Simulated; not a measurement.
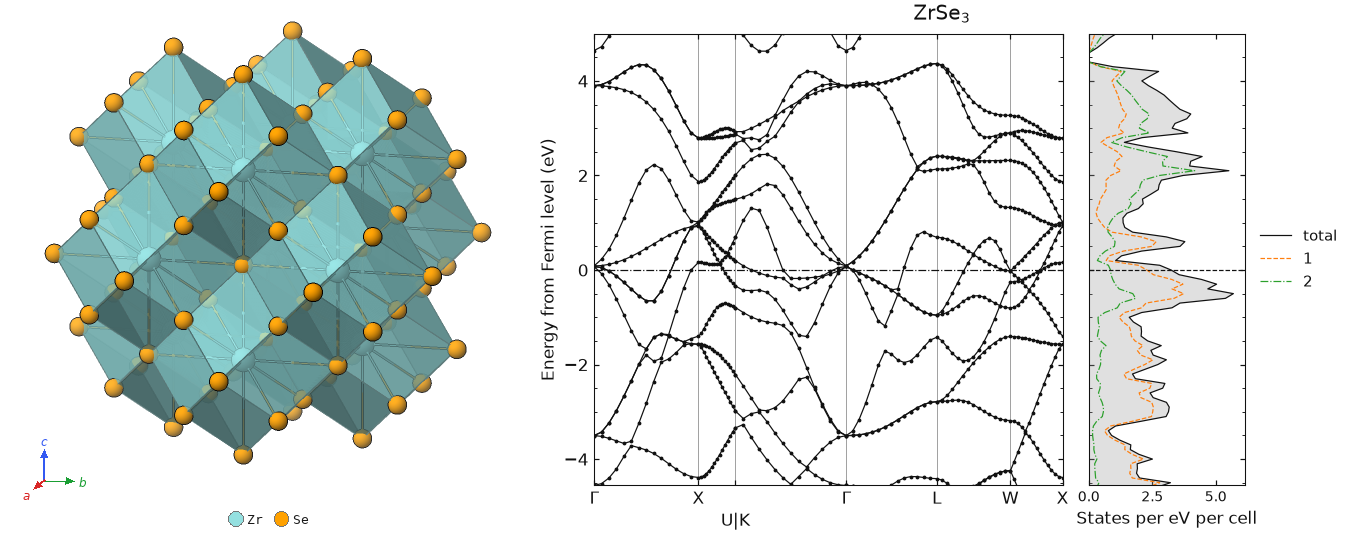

Band structure and density of states, beside the structure. Energies are counted from the Fermi level. The partial curves are projected on Löwdin-orthogonalised atomic shells.

System: ZrSe$_{3}$, space group Fm-3m (No. 225), 4 atoms in the cell.

Level of theory: DFT PBE, scalar-relativistic, plane waves, PAW, no spin polarisation, 12×12×12 k mesh, 420 eV cutoff, Gaussian smearing of 0.1 eV.

### Assign each number in the legend. The candidates: Se, Zr.

1 is Se; 2 is Zr.

### Metal, semiconductor or insulator?

A metal: 3 bands cross the Fermi level along this path.

The structure is an invented one, so it need not be a known or stable phase.

Time and hardware: the PBE single point behind this (4 atoms in its input) took 48 s on one thread of AMD EPYC 7R43 (Zen 3), with a peak memory of 0.59 GiB. The host was shared with other jobs. The program was a development build.
